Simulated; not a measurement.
**Band-structure calculation, with input and output: ZnSe**

- system: ZnSe (F-43m, 2 atoms in the cell)
- method: DFT PBE, scalar-relativistic, plane waves, PAW, no spin polarisation

The structure was made by a generator, so it may or may not be a known phase. Figures and captions count atoms from 1; the log counts them from 0 in places.

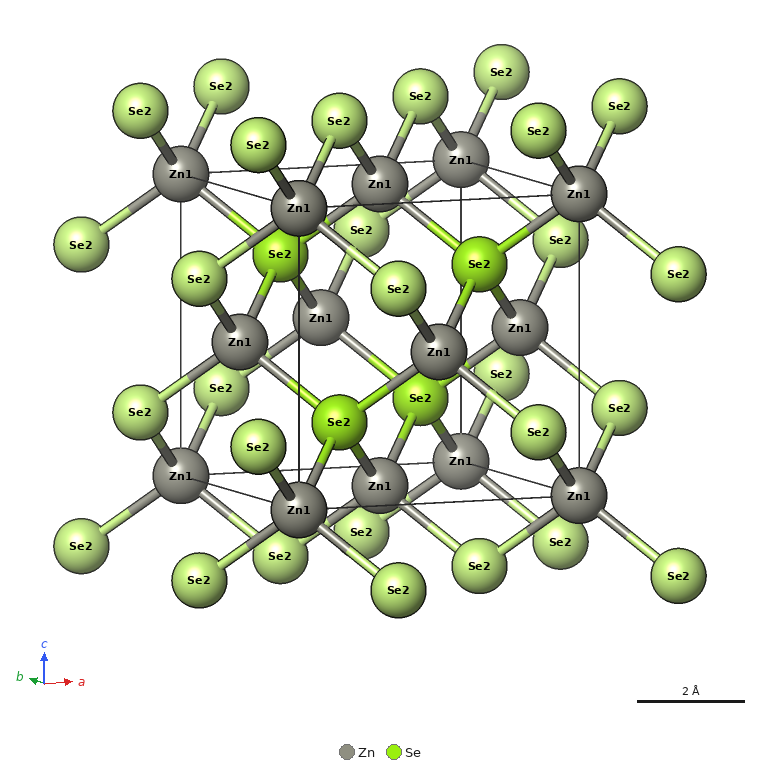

**Figure 1.** The input geometry (ball-and-stick view of the cell 4 times as large as that of the calculation, set on its symmetry axes, seen slightly off an axis; neighbours outside the cell are drawn fainter; atoms are numbered from 1 in the order of the input). An atom can appear more than once, as a periodic image.

Input:
```yaml
crystal:
  lattice:
    - [0.0, 2.8661434335, 2.8661434335]
    - [2.8661434335, 0.0, 2.8661434335]
    - [2.8661434335, 2.8661434335, 0.0]
  atoms:
    - { symbol: Zn, position: [0.0, 0.0, 0.0] }
    - { symbol: Se, position: [0.75, 0.75, 0.75] }
basis:
  ecutwfc: 420
kpoints:
  mp_grid: { grid: [8, 8, 8] }
  band_path:
    path:
      - [[0.0, 0.0, 0.0], [-0.5, -0.5, 0.0], [-0.375, -0.375, 0.25]]
      - [[-0.375, 0.0, 0.375], [0.0, 0.0, 0.0], [0.0, 0.0, 0.5], [-0.5, -0.25, 0.25], [-0.5, -0.5, 0.0]]
    npoints: 14
hamiltonian:
  xc: pbe
scf:
  occupations: { method: gaussian, width: 0.02 }
  n_extra_bands: 6
output:
  forces: true
  stress: true
  eigenvalues: true
  populations: true
  dos: { projected: true, de: 0.02, nscf_kmesh: { grid: [12, 12, 12] } }
  bader: true
  write_density: true
  write_potential: true
  elf: true
  volumetric_format: npy
```

Run as:
```bash
dft run input.yaml --threads 1 --pin off --max-ram 2560MiB --backend cpu --events-out ev --progress --plain --runs-dir out
```

Output:
```
scf.n_extra_bands = 6 over 14 filled bands (N_el = 28.0): the run solves 20 bands
Engine: dft, aarch64-unknown-linux-gnu
Pseudopotentials: kind: paw
Pseudopotential: Zn, paw, valence charge 12, recommended cutoff 420 eV (normal), Zn.paw
Pseudopotential: Se, paw, valence charge 16, recommended cutoff 420 eV (normal), Se.paw
Functional definition: PBE
  parameter kappa = 0.804
  parameter beta = 0.06672455060314922
  exchange = pbe_x(kappa = kappa, mu = beta*pi^2/3)
  correlation = pbe_c(beta = beta)
Crystal: 2 atoms, lattice volume = 47.089 Å³
Basis set: ecut = 420 eV, 941 PW (Γ), exchange–correlation on 60×60×60 points (8 copies of the dense FFT grid, shifted against one another)
Bands: 20, of which v1, the nominal top of the filled ones, is band 14 counted from 1 (13 counted from 0)
Symmetry: 24 space group operations
Space group: F-43m (ITA 216), of the structure as read, at distance tolerance 3.6e-5 Å
k-points: 29 of 512 (time reversal used)
Non-local potential: Zn, projectors of the file, l = 0: 2, l = 1: 2, l = 2: 3, l = 3: 1
Non-local potential: Se, projectors of the file, l = 0: 2, l = 1: 2, l = 2: 3, l = 3: 1
PAW form: soft (Blöchl's): semilocal exchange-correlation on the pseudo side does not see the compensation charge
PAW one-centre angular grid: Zn, 590 points (default); XC on 64 Gauss nodes
PAW one-centre angular grid: Se, 590 points (default); XC on 64 Gauss nodes
Initial density: superposition of atomic densities (neutral atoms: chi_scale 0, normalization atom), corrected by the library's trained network
Initial wavefunctions: pseudopotential atomic-orbital guess
Functional: x = pbe(κ = 0.804, μ = 0.2195149727645171), c = pbe(β = 0.06672455060314922)
SCF iter   1: F=—  HF=-8789.536554 eV  |F-HF|=—  |Δ(HF+E_count)|=         —  Δρ=7.89e-4  dr2=4.89e-4  ethr=1.77e-3  ⟨swp⟩=6.0  Hψ=2955  notcnv=0
preconditioner: auto → none  [insulator: Δε(μ)=1.146 eV  Ē_g=13.439 eV  σ=0.020 eV  W_gap=1.00  n_scr=14 (ndim 8)  ℏωp=23.0 eV  f_vac=0.132  D(μ)=0.00/eV (n_scr^D=0)  ε∞_Penn≈3.9]
SCF iter   2: F=—  HF=-8789.536335 eV  |F-HF|=—  |Δ(HF+E_count)|=   2.19e-4  Δρ=4.63e-4  dr2=5.32e-5  ethr=1.75e-6  ⟨swp⟩=2.3  Hψ=1124  notcnv=0  defer=43
SCF iter   3: F=—  HF=-8789.536351 eV  |F-HF|=—  |Δ(HF+E_count)|=   1.60e-5  Δρ=1.96e-4  dr2=1.23e-5  ethr=1.90e-7  ⟨swp⟩=2.0  Hψ=768  notcnv=0  defer=43
SCF iter   4: F=—  HF=-8789.536353 eV  |F-HF|=—  |Δ(HF+E_count)|=   2.40e-6  Δρ=7.78e-5  dr2=1.24e-6  ethr=4.38e-8  ⟨swp⟩=2.0  Hψ=768  notcnv=0  defer=43
iter 5 did not close the SCF: its close was put off for the readings that it lacked (scf_convergence_deferred on its scf_iter line)
SCF iter   5: F=-8789.536358 eV  HF=-8789.536358 eV  |F-HF|=3.73e-8  |Δ(HF+E_count)|=   5.12e-6  Δρ=1.10e-5  dr2=6.64e-8  ethr=4.43e-9  ⟨swp⟩=2.0  Hψ=798  notcnv=0  defer=43
SCF iter   6: F=-8789.536358 eV  HF=-8789.536358 eV  |F-HF|=2.02e-9  |Δ(HF+E_count)|=   1.14e-8  Δρ=4.00e-6  dr2=6.59e-9  ethr=2.37e-10  ⟨swp⟩=8.0  Hψ=3672  notcnv=0
SCF 1 converged in 6 iterations: F = -8789.536358 eV  dr2 = 6.59e-9
  greatest PAW one-centre occupation: 1.000 electrons in one spin orbital (limit 2), on the Se atom at site 1 (counted from 0), in its partial waves of l = 2
```

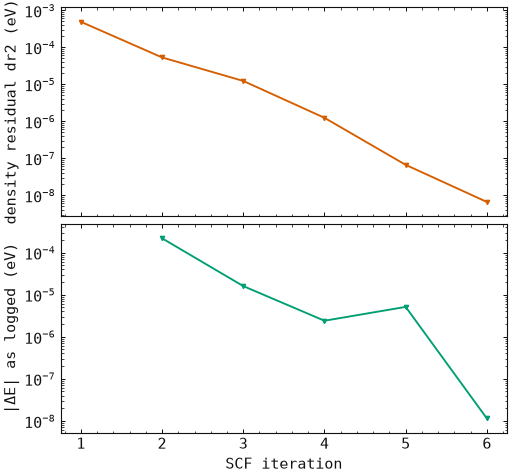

**Figure 2.** Convergence of the self-consistent field: density residual dr2 and size of the energy change against the SCF iteration. The residual falls at every step.

```
NSCF: frozen V_eff on 86 k-points
NSCF: frozen V_eff on 72 k-points
SCF converged after 6 iterations
Free energy (F): -8789.536358 eV
Harris-Foulkes:  -8789.536358 eV  (|F-HF|=2.02e-9)
Internal energy: -8789.536358 eV  (E = F + TS)
E sigma→0 (E₀):  -8789.536358 eV
Fermi energy:    6.897213 eV
--- Per-component energies (eV) ---
  E_band       = -391.675986
  E_kinetic    = 249.342069
  E_local      = -4441.906229  (includes V_loc(G=0)·N_el)
  E_nonlocal   = 18.689083
  E_hartree    = 2055.376389
  E_xc         = -241.031795
  E_vxc        = -149.658565  (∫ρ·V_xc dr)
  E_paw        = -3739.766991  (= ΣΔE_a)
  E_vpaw       = -178.889997  (= ΣTr[D̂ρ^β])
  E_aug_tail   = -0.000934  (compensation charges beyond the density's cutoff)
  E_ewald      = -2690.237950
  E_smearing   = -0.000000  (= −TS)
  E_closure    = -0.000000  (closes the sum)
  Σ components = -8789.536358   (vs F -8789.536358, Δ=0.00e0)
--- Forces (eV/Å), atoms counted from 1 ---
  atom   1  Zn    -0.00000000     0.00000000    -0.00000000
  atom   2  Se     0.00000000    -0.00000000    -0.00000000
  max |Σ_I F_I| component: 1.62e-16 eV/Å
--- Stress (GPa, compression-positive) ---
        0.016692      -0.000000       0.000000
       -0.000000       0.016692       0.000000
        0.000000       0.000000       0.016692
  P = ⅓ Tr σ = 0.0167 GPa (0.167 kbar)
--- Band table (eV; the first three rows and the last of 29) ---
  k-point 0: bands = ["-40.4622", "-40.4622", "-40.4622", "-40.4584", "-40.4584", "-6.7291", "-0.1022", "-0.1022", "-0.1022", "0.2385", "0.2385", "6.3202", "6.3202", "6.3202", "7.4738", "12.1394", "12.1394", "12.1394", "16.1163", "17.7353"]
  k-point 1: bands = ["-40.4622", "-40.4622", "-40.4622", "-40.4584", "-40.4584", "-6.6350", "-0.0934", "-0.0876", "-0.0876", "0.2373", "0.2373", "5.0248", "6.1778", "6.1778", "8.4686", "12.0555", "12.3817", "12.3817", "16.9701", "16.9701"]
  k-point 2: bands = ["-40.4622", "-40.4622", "-40.4622", "-40.4584", "-40.4584", "-6.3915", "-0.0553", "-0.0553", "-0.0352", "0.2387", "0.2387", "3.3617", "5.8717", "5.8717", "8.9786", "12.7493", "12.7493", "12.7898", "16.7310", "16.7310"]
  k-point 28: bands = ["-40.4622", "-40.4621", "-40.4619", "-40.4584", "-40.4583", "-5.7448", "0.0127", "0.0876", "0.2109", "0.2126", "0.5121", "1.8009", "3.6971", "3.8148", "11.7147", "11.8037", "13.2136", "14.0367", "17.7744", "19.9473"]
--- Löwdin populations: 2 sites ---
  site symbol       q [e]
     0     Zn     10.7749
     1     Se     17.0313
  spilling = 0.006922 (of n_electrons = 28.000000)
--- Bader charges: 2 sites ---
  site symbol  charge [e]  shift [e]
     0     Zn      0.7460     0.0004
     1     Se     -0.7460     0.0004
  estimated error of the sums over rays = 2.1e-4 e
```

File bader_charges.tsv:
```
# site	symbol	x_ang	y_ang	z_ang	partial_charge_e	electrons	volume_ang3	relative_density_drop	shared_charge_e	partial_wave_shift_e
# quadrature_error_electrons = 2.1e-4
0	Zn	0.0000	0.0000	0.0000	0.74597	29.25403	15.82	-	0.74597	0.00042
1	Se	4.2992	4.2992	4.2992	-0.74597	34.74597	31.27	-	-0.74597	0.00042
```

File populations.tsv:
```
# site	symbol	l	j	q
# orbitals = lowdin
# n_electrons = 28.000000
# spilling = 0.006922
0	Zn	0_4S	-	0.792346
0	Zn	2_3D	-	9.982517
1	Se	0_4S	-	1.893975
1	Se	1_4P	-	5.137455
1	Se	2_3D	-	9.999904
```

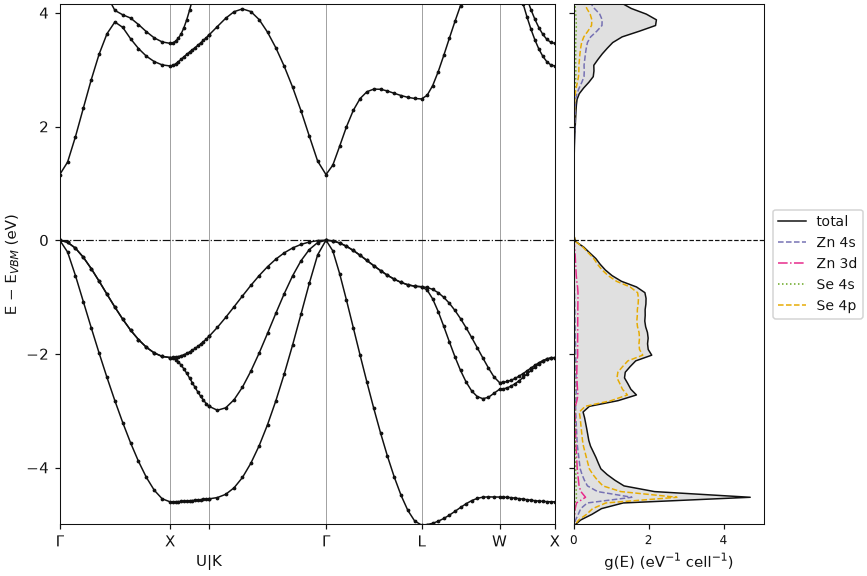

**Figure 3.** Band structure along Γ–X–U|K–Γ–L–W–X and density of states (projected on Löwdin-orthogonalised atomic shells), with energies from the valence-band top. There is a gap of 1.15 eV on this path, direct, at Γ.

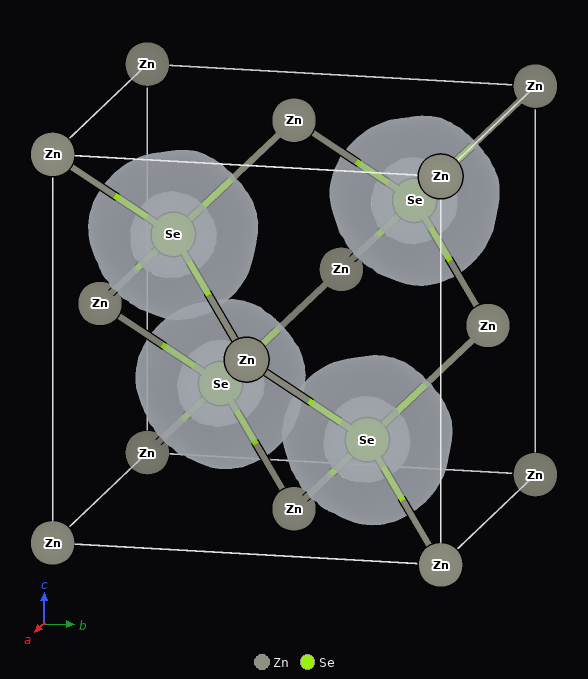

**Figure 4.** Isosurface of the electron localisation function at 0.7 (grey), seen slightly off an axis. Only the valence region is drawn (cores and ρ < 0.01 e/Å³ removed). Sticks mark near contacts. The outline is the cell set on symmetry axes. Along the contacts the grid gives the following. Zn–Se (2.48 Å): the ELF is about 0.60 at the midpoint. The plotted fields are those of the smooth pseudo-waves, so they aren't physical inside the PAW spheres.

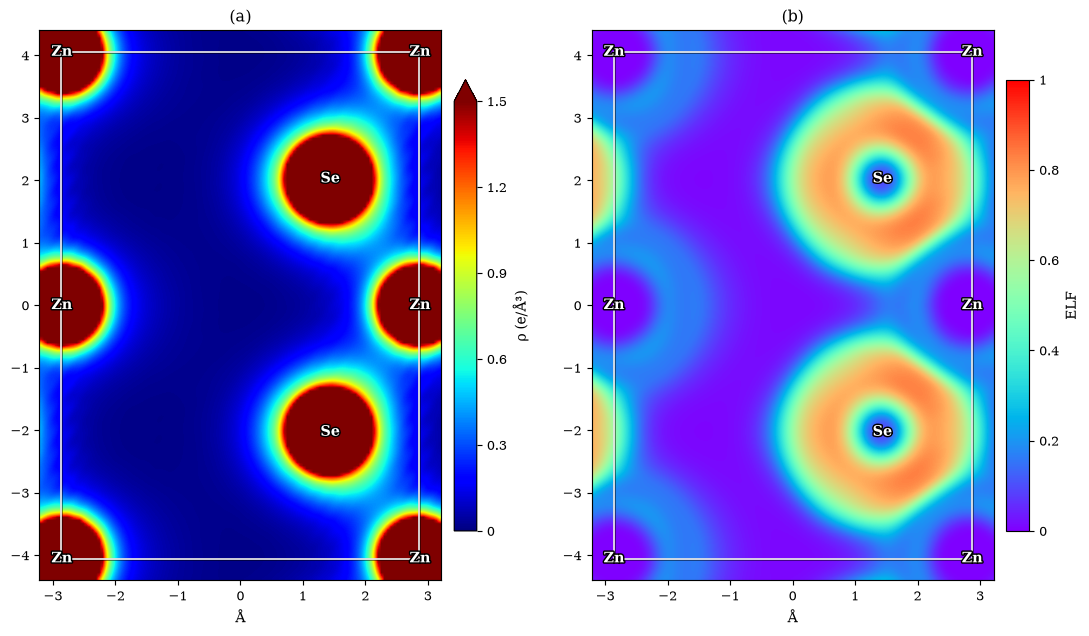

**Figure 5.** (a) valence charge density (pseudo); (b) electron localisation function on the (110) plane of the conventional cell. The section cuts through Zn and Se sites. Zn–Se (2.48 Å): ρ is about 0.44 e/Å³ halfway; the ELF is about 0.60 at the midpoint. Away from the nuclei the density in this plane falls to 0.01 e/Å³ at its lowest.

Results in brief:

- outcome: converged
- space group (tolerance 0.01 Å): F-43m (216)
- electrons treated: 28
- free energy: −8789.5364 eV
- Fermi energy: 6.897 eV
- gap on the k-point mesh: 1.15 eV
- gap on the band path: 1.15 eV
- pressure: 0.02 GPa
- largest force (length of the vector): under 0.001 eV/Å
- hardware: 1 thread of Arm Neoverse V1, 24 GiB of memory available, shared host
- wall time: 25 s
- peak memory: 0.32 GiB
